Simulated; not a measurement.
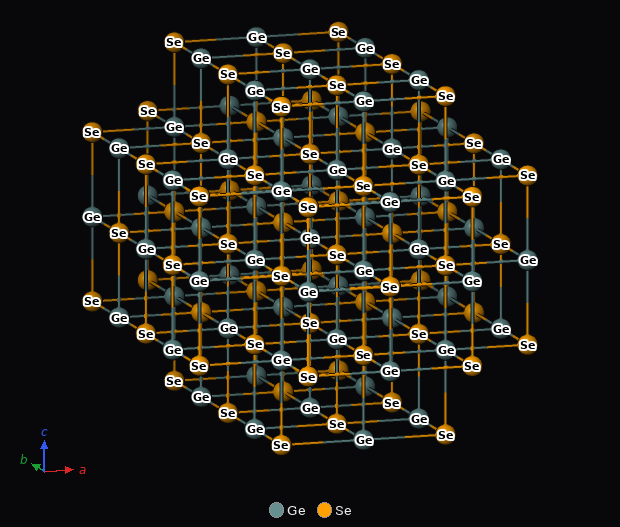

GeSe (space group Fm-3m, No. 225). Coordinates: the input geometry of an electronic-structure calculation (not necessarily at equilibrium); the starting structure was generated, so it need not be a known form of this composition.

Bonds are taken as Ge–Se below 3.2 Å. The graph is simplified in the usual way: terminal and isolated atoms are pruned, two-connected atoms become edges.

Question: What kind of net remains, and which atoms are its nodes?

Answer: A uninodal 6-connected, three-periodic net: Ge and Se are 6-connected nodes.

Question: Name the underlying net.

Answer: It is the pcu net, known from NaCl, ReO3 and the B-X framework of perovskite.

Question: Is the net interpenetrated?

Answer: It is a single net, without interpenetration.

Question: How many nodes does the smallest cycle have?

Answer: Four.

Question: Give the point symbol of each node (shortest cycle at each angle).

Answer: Ge and Se: 4¹²·6³.

Timing: the HSE06 single point behind this (2 atoms in its input) took 10 s of wall time on 4 threads of Arm Neoverse N1. The host was shared, so the time is rough. The program was a development build.
